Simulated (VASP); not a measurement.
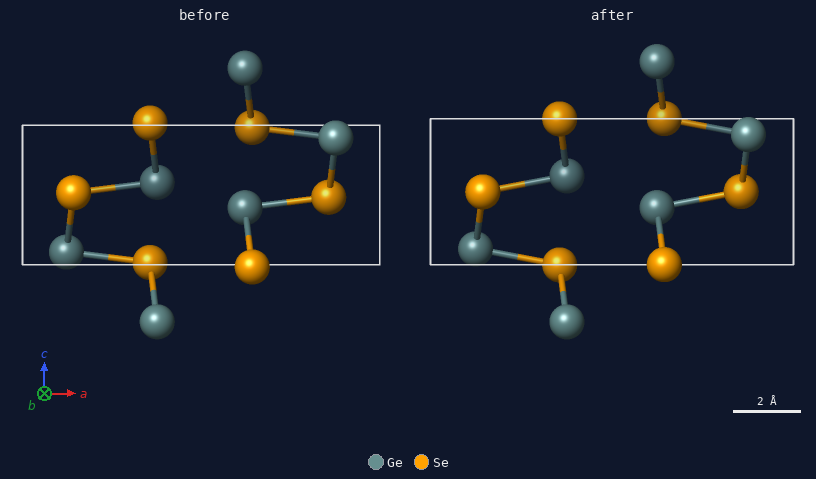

The structure of solid GeSe (a generated structure, set up in Pnma) before (left) and after (right) a relaxation, at one scale.

The picture is a ball-and-stick view of the cell of the calculation, seen along the b axis.

The run lets cell and atoms move.

Level of theory: Kohn-Sham DFT of a periodic cell, PBE with D3(BJ), VASP PAW PBE potentials, recommended in VASP.

Input file:
```
SYSTEM = GeSe
PREC     = Accurate       ! precision mode
ENCUT    = 600            ! plane-wave cutoff, eV
EDIFF    = 1E-6           ! SCF threshold, eV
ISMEAR   = 0              ! smearing method
SIGMA    = 0.03           ! smearing width, eV
LREAL    = .False.        ! projectors in reciprocal space
LASPH    = .True.         ! aspherical terms in the spheres
NELM     = 80             ! most SCF steps
ALGO     = Normal         ! electronic algorithm
ISIF     = 3              ! what is computed and relaxed
LWAVE    = .False.        ! write WAVECAR
LCHARG   = .False.        ! write CHGCAR
GGA      = PE             ! functional
IVDW     = 12             ! dispersion correction
IBRION   = 2              ! ionic algorithm
NSW      = 90             ! ionic steps
EDIFFG   = -0.01          ! ionic threshold
KPAR     = 2
```

Launched with:
```bash
cat potpaw_PBE.64/Ge_d/POTCAR potpaw_PBE.64/Se/POTCAR > POTCAR
mpirun -np 2 vasp_std > vasp.out
```

Q: Describe what moved and what it gained.

A: The run was cut off at its time limit before the relaxation converged, so the last structure is only a point on the way. Over 20 geometry steps the energy falls by 19.5 meV per atom. The largest force component goes from 0.32 to 0.054 eV/Å. The pressure goes from 1.88 to −0.02 GPa. The largest moves relative to the cell, 0.078 Å, are those of Ge atoms. By element the largest moves are Ge 0.078 Å, Se 0.076 Å. The drawn cell changes as follows: a 10.801 → 10.974 Å (+1.6 %), b 3.963 → 3.890 Å (−1.8 %), c 4.218 → 4.414 Å (+4.7 %); the volume changes by +4.4 %. Near-neighbour distances that change, for instance: Ge–Se 2.681 → 2.608 Å, Ge–Se 2.547 → 2.589 Å. Among the angles between lasting bonds that change: Ge–Se–Ge 99.4° → 101.9°, Se–Ge–Se 90.2° → 92.3°. The space group stays Pnma (No. 62). It ran on 2 threads of Intel(R) Xeon(R) 6975P-C (Granite Rapids) (shared host).

Time and hardware: the PBE+D3(BJ) cell relaxation behind this (8 atoms in its input) was stopped at its time limit after 50 min of wall time on 2 MPI ranks of Intel Xeon 6975P-C (Granite Rapids). The machine was shared, so the time is rough.
